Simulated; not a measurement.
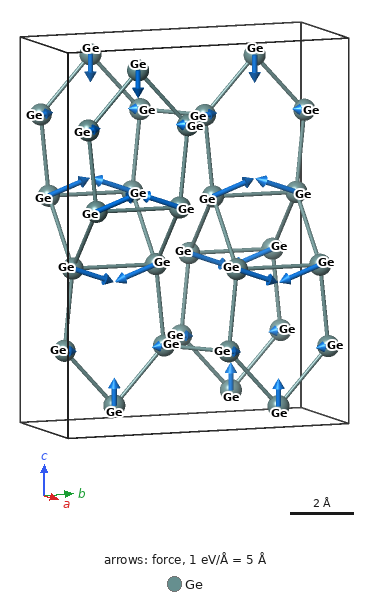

Starting geometry of a crystal of Ge (a generated structure, set up in Cmme) with the computed forces as blue arrows. The picture is a ball-and-stick view of the conventional cell (2 times the calculation's cell), seen slightly off an axis. Lengths and directions refer to the drawn axes.

All numbers below come from an electronic-structure code, DFT PBE, scalar-relativistic, plane waves, PAW.

Input
```yaml
crystal:
  lattice:
    - [2.0557212519, -4.8071286102, 0.0]
    - [2.0557212519, 4.8071286102, 0.0]
    - [0.0, 0.0, 12.3788022625]
  atoms:
    - { symbol: Ge, position: [0.25, 0.75, 0.0549432617] }
    - { symbol: Ge, position: [0.75, 0.25, 0.9450567383] }
    - { symbol: Ge, position: [0.5728706739, 0.4271293261, 0.7961818542] }
    - { symbol: Ge, position: [0.4271293261, 0.5728706739, 0.2038181458] }
    - { symbol: Ge, position: [0.9271293261, 0.0728706739, 0.7961818542] }
    - { symbol: Ge, position: [0.0728706739, 0.9271293261, 0.2038181458] }
    - { symbol: Ge, position: [0.1015858575, 0.8984141425, 0.4159512791] }
    - { symbol: Ge, position: [0.8984141425, 0.1015858575, 0.5840487209] }
    - { symbol: Ge, position: [0.3984141425, 0.6015858575, 0.4159512791] }
    - { symbol: Ge, position: [0.6015858575, 0.3984141425, 0.5840487209] }
basis:
  ecutwfc: 420
kpoints:
  mp_grid: { grid: [10, 10, 4] }
hamiltonian:
  xc: pbe
scf:
  occupations: { method: gaussian, width: 0.1 }
output:
  forces: true
  stress: true
  eigenvalues: true
  write_density: true
  write_potential: true
  elf: true
  volumetric_format: npy
relax:
  adjacent_minimum: "off"
  f_tol: 0.01
  max_steps: 80
  cell: { stress_tol: 0.05 }
```

Command:
```bash
dft run input.yaml --threads 1 --pin off --max-ram 2560MiB --backend cpu --events-out ev --progress --plain --runs-dir out
```

Question: What follows when this structure is relaxed?

Answer: It isn't relaxed: the largest force vector, on Ge atoms, is 0.30 eV/Å. The final displacements follow the starting forces only in part (cosine between the two patterns 0.66). Over 14 accepted moves (17 points after the start) the energy falls by 177 meV per atom. The largest force component goes from 0.28 to 0.0032 eV/Å. The pressure goes from 0.14 to 0.00 GPa. The line search rejected the trial step at point 8 of the run, counted from 0. At 2 points the geometry stayed and the basis and grid were re-selected for the new cell (energy shift of 6.7 meV per atom at most each time). The largest moves relative to the cell, 0.46 Å, are those of Ge7, Ge8, Ge9 and Ge10. Ge7 goes along [0 −2 1]. The volume changes by −1.0 %, with a 4.111 → 4.145 Å (+0.8 %), b 9.614 → 11.388 Å (+18.4 %), c 12.379 → 10.260 Å (−17.1 %). Near-neighbour distances that change, for instance: Ge7–Ge10 2.925 → 2.501 Å, Ge7–Ge9 2.854 → 2.515 Å, Ge3–Ge10 2.640 → 2.497 Å, Ge1–Ge2 2.465 → 2.509 Å. Bond angles that change, for instance: Ge2–Ge3–Ge10 131.3° → 102.4°, Ge3–Ge2–Ge5 85.5° → 114.0°, Ge10–Ge7–Ge10 89.3° → 111.9°. The space group stays Cmme (No. 67). Cost: 41 min on 1 thread of Arm Neoverse V1, with other jobs on the host, peak memory 1.4 GiB.
